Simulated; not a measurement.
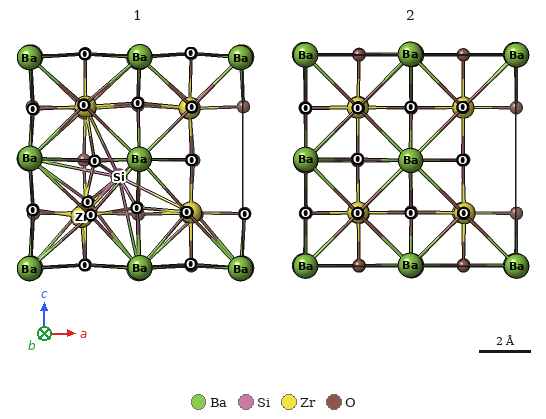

Two geometries of a defect cell of composition Ba7SiZr8O24 (cell charge +1), drawn at one scale. One is the start of a relaxation, the other its converged end. A ball-and-stick model of the cell of the calculation (origin shifted), seen along the b axis.

Theory: DFT, PBEsol, PAW, plane waves. Set-up: plane-wave cutoff 420 eV; k-point mesh 1 × 1 × 1; mesh shifted by (0.25, 0.25, 0.25); collinear spin; atoms relaxed in a fixed cell; force threshold 0.03 eV/Å; at most 80 steps.

Which one is relaxed?

Answer. Structure 1 is the relaxed one. The Si atom moves most: 1.19 Å along [−1 −1 −1]. By element the largest moves are Si 1.19 Å, O 0.51 Å, Zr 0.28 Å, Ba 0.19 Å. The cell stays as it was. Some distances before and after: O–Si 2.954 → 1.697 Å, O–Si 2.913 → 1.697 Å, Si–Zr 3.640 → 4.763 Å, Si–Zr 3.573 → 2.662 Å. New bonds form: O–Si (2.91 → 1.70 Å), O–Si (2.94 → 1.70 Å), O–Si (2.95 → 1.70 Å). Among the angles between lasting bonds that change: Zr–O–Zr 178.9° → 150.2°, Zr–O–Zr 179.2° → 151.6°, O–Zr–O 91.1° → 66.4°. Over 14 accepted moves (17 points after the start) the energy falls by 4.849 eV per cell of the calculation. The largest force component goes from 0.96 to 0.021 eV/Å. The line search rejected the trial steps at points 1, 12, 16 of the run, counted from 0. The program noted that the starting moments weren't kept. Cost: 3 min on 8 threads of Intel(R) Xeon(R) Platinum 8259CL CPU @ 2.50GHz, peak memory 1.7 GiB.

Limits of the set-up: the periodic images lie only 8.4 Å apart, so the values are limited by the cell's size; the cell is charged, on a uniform background, and energies carry no finite-size correction.
